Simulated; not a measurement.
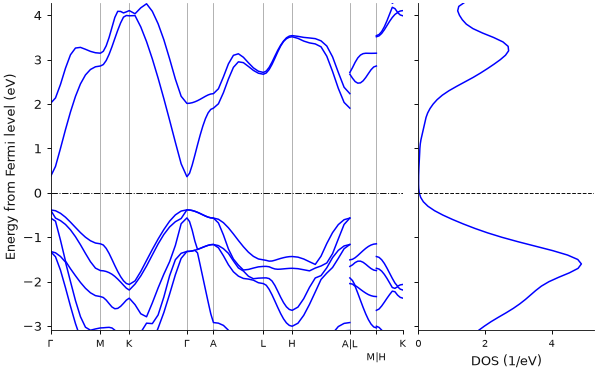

Band structure and density of states. Energies are counted from the Fermi level. The DOS curve is built from the levels of the k mesh with Gaussians 0.55 eV wide, which also blur the band edges; ripples of that width can come from the mesh.

Structure: Cd2SeS (ordered alloy on wurtzite lattice), space group P3m1 (No. 156), 4 atoms in the cell, relaxed with r2SCAN; a = 4.251 Å, c = 6.929 Å (hexagonal axes).

Method: PBE, built-in PAW set, no spin polarisation, no spin-orbit coupling, 12×12×4 k mesh, 420 eV cutoff.

> Is there a gap? Give its size, its kind and where the band edges lie.

The bands leave a gap. The gap along this path is 0.75 eV and direct: both edges lie at Γ.

> What are the direct gaps at A, K and H?

The direct gaps are 2.47 eV at A, 6.05 eV at K and 4.95 eV at H.

Spin-orbit coupling is left out, which matters for Se. LDA, GGA and most meta-GGA functionals understate gaps. The cell was built by a generator and needn't be a form met in nature.

Time and hardware: the PBE band structure behind this (4 atoms in its input) took 25 s of wall time on 2 threads of Arm Neoverse V1, with a peak memory of 0.47 GiB. The host was shared with other jobs. The program was a development build.
